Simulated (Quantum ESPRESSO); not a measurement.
**Single-point calculation, with input and output: MoSe (part 2 of 2)**

Continued. System: MoSe (2 atoms in the cell). Method: Kohn-Sham DFT of a periodic cell, PBE, SSSP 1.3 efficiency PBE, no spin polarisation (Quantum ESPRESSO 7.5); cutoff 816.34 eV, 8×8×8 k-mesh, fermi-dirac of 0.05 eV. The structure was made by swapping elements on the sites of another compound; it need not be a known phase.

Geometry of the input (Å; fractional positions):
```
3.5002  0.0000  0.0000
0.0000  3.5002  0.0000
0.0000  0.0000  3.5002
Mo 0.0000  0.0000  0.0000
Se 0.5000  0.5000  0.5000
```

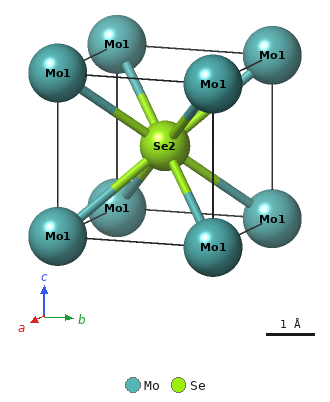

*The structure as given in the input (ball-and-stick view of the cell of the calculation, seen slightly off an axis; atoms are numbered from 1 in the order of the input). An atom can appear more than once, as a periodic image.*

### The program's output, continued
```
          k = 0.0000 0.2500 0.3750 (  2269 PWs)   bands (ev):

   -49.8687 -23.9093 -23.8783 -23.8359  -1.9666   6.0334   7.6172   9.3934
    10.1270  11.3770  11.8381  12.2509  13.0475  15.8323  18.0834  20.3697

          k = 0.0000 0.2500-0.5000 (  2270 PWs)   bands (ev):

   -49.8680 -23.9208 -23.8770 -23.8349  -1.8524   5.6884   7.7359   9.3842
    10.0639  11.4507  11.9888  12.5120  12.9149  15.5355  17.8444  20.2805

          k = 0.0000 0.3750 0.3750 (  2266 PWs)   bands (ev):

   -49.8671 -23.9063 -23.9054 -23.8336  -1.7835   6.4579   6.9818   9.8392
     9.9599  11.1013  11.5071  12.3806  12.4720  15.0850  18.8990  20.6363

          k = 0.0000 0.3750-0.5000 (  2260 PWs)   bands (ev):

   -49.8665 -23.9172 -23.9044 -23.8326  -1.7025   6.3824   7.0531   9.7653
    10.0634  11.1091  11.3999  11.9468  12.6403  14.8771  19.1082  20.5517

          k = 0.0000-0.5000-0.5000 (  2216 PWs)   bands (ev):

   -49.8658 -23.9157 -23.9157 -23.8317  -1.6366   6.7845   6.7845   9.4368
    10.9152  10.9800  10.9800  11.2061  12.7725  14.7516  20.0498  20.0498

          k = 0.1250 0.1250 0.1250 (  2253 PWs)   bands (ev):

   -49.8727 -23.8558 -23.8545 -23.8545  -2.6153   8.1532   8.4471   8.4471
    10.4996  10.4996  12.0265  12.1682  12.1682  14.9182  20.0564  20.0564

          k = 0.1250 0.1250 0.2500 (  2275 PWs)   bands (ev):

   -49.8712 -23.8832 -23.8527 -23.8519  -2.3584   6.8520   8.4026   8.6170
    10.1980  11.1377  11.7179  12.3667  12.9192  15.8278  19.5501  19.7081

          k = 0.1250 0.1250 0.3750 (  2271 PWs)   bands (ev):

   -49.8696 -23.9113 -23.8500 -23.8493  -2.0665   5.7540   8.3161   8.8780
    10.0986  11.4789  11.9749  12.4859  13.6136  16.2531  18.1853  19.0316

          k = 0.1250 0.1250-0.5000 (  2260 PWs)   bands (ev):

   -49.8689 -23.9230 -23.8489 -23.8482  -1.9320   5.3380   8.2702   8.9623
    10.0926  11.5974  12.1526  12.5949  13.9239  16.6857  17.1211  18.9880

          k = 0.1250 0.2500 0.2500 (  2266 PWs)   bands (ev):

   -49.8696 -23.8811 -23.8793 -23.8497  -2.1382   6.9165   7.5165   8.6434
    10.3740  11.0737  11.7855  12.2561  13.1211  16.0412  19.1548  20.4025

          k = 0.1250 0.2500 0.3750 (  2273 PWs)   bands (ev):

   -49.8680 -23.9080 -23.8772 -23.8472  -1.8923   6.1576   7.5550   8.9140
    10.3071  11.1838  11.5766  12.4499  13.4092  15.8421  18.3181  19.6809

          k = 0.1250 0.2500-0.5000 (  2266 PWs)   bands (ev):

   -49.8674 -23.9194 -23.8759 -23.8461  -1.7809   5.8012   7.6144   9.1264
    10.2494  11.2319  11.3657  12.6302  13.6075  15.7169  17.9660  19.0959

          k = 0.1250 0.3750 0.3750 (  2257 PWs)   bands (ev):

   -49.8665 -23.9050 -23.9041 -23.8447  -1.7017   6.5175   6.8974   9.1042
    10.2058  11.2214  11.2292  12.5786  13.0629  15.2188  18.5159  19.7129

          k = 0.1250 0.3750-0.5000 (  2276 PWs)   bands (ev):

   -49.8658 -23.9158 -23.9031 -23.8437  -1.6169   6.3792   6.9502   9.2921
     9.9850  11.1373  11.2138  12.6957  12.9518  14.9674  18.7379  19.2548

          k = 0.1250-0.5000-0.5000 (  2272 PWs)   bands (ev):

   -49.8652 -23.9144 -23.9144 -23.8427  -1.5444   6.6814   6.6814   9.3337
     9.7468  11.2274  11.2274  12.5557  12.7810  14.7604  19.1297  19.1297

          k = 0.2500 0.2500 0.2500 (  2256 PWs)   bands (ev):

   -49.8680 -23.8789 -23.8765 -23.8765  -1.9313   7.4110   7.4110   7.4181
    10.8250  10.8250  11.5529  12.9790  12.9790  15.7214  19.4910  19.4910

          k = 0.2500 0.2500 0.3750 (  2270 PWs)   bands (ev):

   -49.8665 -23.9047 -23.8751 -23.8736  -1.7010   6.4412   7.2974   8.0570
    10.7455  11.0925  11.2632  12.7743  13.6718  15.6915  18.1247  18.5067

          k = 0.2500 0.2500-0.5000 (  2278 PWs)   bands (ev):

   -49.8658 -23.9160 -23.8739 -23.8725  -1.5970   6.0745   7.2487   8.4111
    10.7370  10.9195  11.2417  12.7872  14.0136  15.8891  17.5388  17.7881

          k = 0.2500 0.3750 0.3750 (  2281 PWs)   bands (ev):

   -49.8649 -23.9018 -23.9010 -23.8716  -1.4890   6.6177   6.7061   7.8471
    10.7477  11.2941  11.4923  12.9293  13.6464  15.4534  17.3148  18.0544

          k = 0.2500 0.3750-0.5000 (  2282 PWs)   bands (ev):

   -49.8643 -23.9126 -23.9001 -23.8704  -1.3937   6.3454   6.7181   7.8950
    10.6724  11.4895  11.6181  12.8467  13.8101  15.2083  17.3264  17.5164

          k = 0.2500-0.5000-0.5000 (  2284 PWs)   bands (ev):

   -49.8636 -23.9112 -23.9112 -23.8693  -1.3026   6.4553   6.4553   7.7470
    10.6324  11.9081  11.9081  12.8017  13.5413  14.7494  17.4385  17.4385

          k = 0.3750 0.3750 0.3750 (  2290 PWs)   bands (ev):

   -49.8634 -23.8990 -23.8979 -23.8979  -1.2500   6.5293   6.5293   6.9955
    11.4784  11.7256  11.7256  13.5701  13.5701  15.4934  16.4892  16.4892

          k = 0.3750 0.3750-0.5000 (  2288 PWs)   bands (ev):

   -49.8627 -23.9093 -23.8974 -23.8966  -1.1411   6.2844   6.4596   6.8763
    11.7549  11.8093  12.3865  13.0405  14.1381  15.4984  15.6028  16.2643

          k = 0.3750-0.5000-0.5000 (  2288 PWs)   bands (ev):

   -49.8621 -23.9080 -23.9080 -23.8957  -1.0254   6.2535   6.2535   6.6020
    11.9120  12.8225  12.9232  12.9232  14.0441  14.5784  15.7385  15.7385

          k =-0.5000-0.5000-0.5000 (  2272 PWs)   bands (ev):

   -49.8615 -23.9066 -23.9066 -23.9066  -0.8968   6.1755   6.1755   6.1755
    12.8312  12.8312  14.1936  14.1936  14.1936  14.2327  14.2327  14.2327

     the Fermi energy is    11.4751 ev

!    total energy              =    -180.63487127 Ry
     estimated scf accuracy    <          4.8E-12 Ry
     smearing contrib. (-TS)   =      -0.00211444 Ry
     internal energy E=F+TS    =    -180.63275683 Ry

     The total energy is F=E-TS. E is the sum of the following terms:
     one-electron contribution =     -46.06148227 Ry
     hartree contribution      =      30.32656927 Ry
     xc contribution           =     -45.01255853 Ry
     ewald contribution        =    -119.88528529 Ry

     convergence has been achieved in   8 iterations

     Forces acting on atoms (cartesian axes, Ry/au):

     atom    1 type  1   force =     0.00000000    0.00000000    0.00000000
     atom    2 type  2   force =     0.00000000    0.00000000    0.00000000

     Total force =     0.000000     Total SCF correction =     0.000000

     Computing stress (Cartesian axis) and pressure

          total   stress  (Ry/bohr**3)                   (kbar)     P=     -262.35
  -0.00178339   0.00000000   0.00000000         -262.35        0.00        0.00
   0.00000000  -0.00178339   0.00000000            0.00     -262.35        0.00
   0.00000000   0.00000000  -0.00178339            0.00        0.00     -262.35

=------------------------------------------------------------------------------=
   JOB DONE.
=------------------------------------------------------------------------------=
```

### File pp_density.out
```
This program is part of the open-source Quantum ESPRESSO suite
     for quantum simulation of materials; please cite
         "P. Giannozzi et al., J. Phys.:Condens. Matter 21 395502 (2009);
         "P. Giannozzi et al., J. Phys.:Condens. Matter 29 465901 (2017);
         "P. Giannozzi et al., J. Chem. Phys. 152 154105 (2020);
          URL
     in publications or presentations arising from this work. More details at

     ./tmp/pwscf.save/

     IMPORTANT: XC functional enforced from input :
     Exchange-correlation= PBE
                           (   1   4   3   4   0   0   0)
     Any further DFT definition will be discarded
     Please, verify this is what you really want

     G-vector sticks info
     --------------------
     sticks:   dense  smooth     PW     G-vecs:    dense   smooth      PW
     Sum        1533     845    253                45025    18037    3071

     Using Slab Decomposition

     Calling punch_plot, plot_num =   0
     Writing data to file  density.dat
     Reading data from file  density.dat

     Writing data to be plotted to file density.cube
     Plot Type: 3D                     Output format: Gaussian cube

=------------------------------------------------------------------------------=
   JOB DONE.
=------------------------------------------------------------------------------=
```

### File pp_potential.out
```
This program is part of the open-source Quantum ESPRESSO suite
     for quantum simulation of materials; please cite
         "P. Giannozzi et al., J. Phys.:Condens. Matter 21 395502 (2009);
         "P. Giannozzi et al., J. Phys.:Condens. Matter 29 465901 (2017);
         "P. Giannozzi et al., J. Chem. Phys. 152 154105 (2020);
          URL
     in publications or presentations arising from this work. More details at

     ./tmp/pwscf.save/

     IMPORTANT: XC functional enforced from input :
     Exchange-correlation= PBE
                           (   1   4   3   4   0   0   0)
     Any further DFT definition will be discarded
     Please, verify this is what you really want

     G-vector sticks info
     --------------------
     sticks:   dense  smooth     PW     G-vecs:    dense   smooth      PW
     Sum        1533     845    253                45025    18037    3071

     Using Slab Decomposition

     Calling punch_plot, plot_num =  11
     Writing data to file  potential.dat
     Reading data from file  potential.dat

     Writing data to be plotted to file potential.cube
     Plot Type: 3D                     Output format: Gaussian cube

=------------------------------------------------------------------------------=
   JOB DONE.
=------------------------------------------------------------------------------=
```

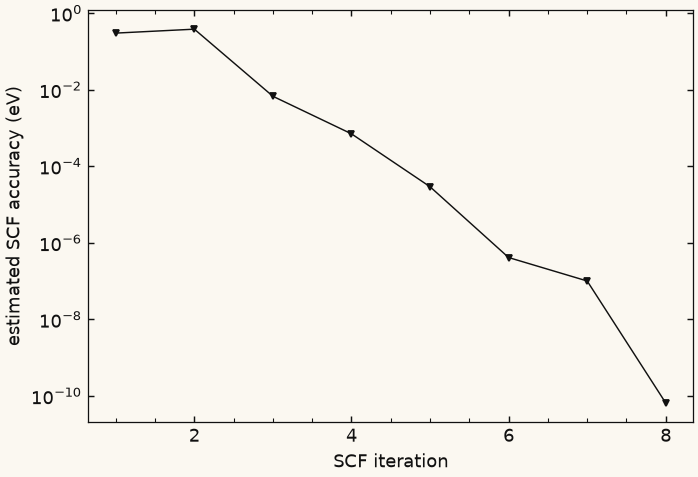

*Convergence of the self-consistent field: estimated SCF accuracy against the iteration.*

The field takes 8 iterations in all.

### Results in brief

| quantity | value |
| --- | --- |
| outcome | converged |
| space group (tolerance 0.01 Å) | Pm-3m (221) |
| electrons treated | 20 |
| free energy | −2457.6626 eV |
| Fermi energy | 11.475 eV |
| gap on the k-point mesh | none (metallic) |
| pressure | −26.23 GPa |
| largest force (length of the vector) | under 0.001 eV/Å |
| hardware | 1 thread of Arm Neoverse V1, 112 GiB of memory available, shared host |
| wall time | 24 s |
| peak memory | 0.2 GiB |

### Notes

The cell is under a tension of 26 GPa at this level, so it is not at its volume of zero pressure.
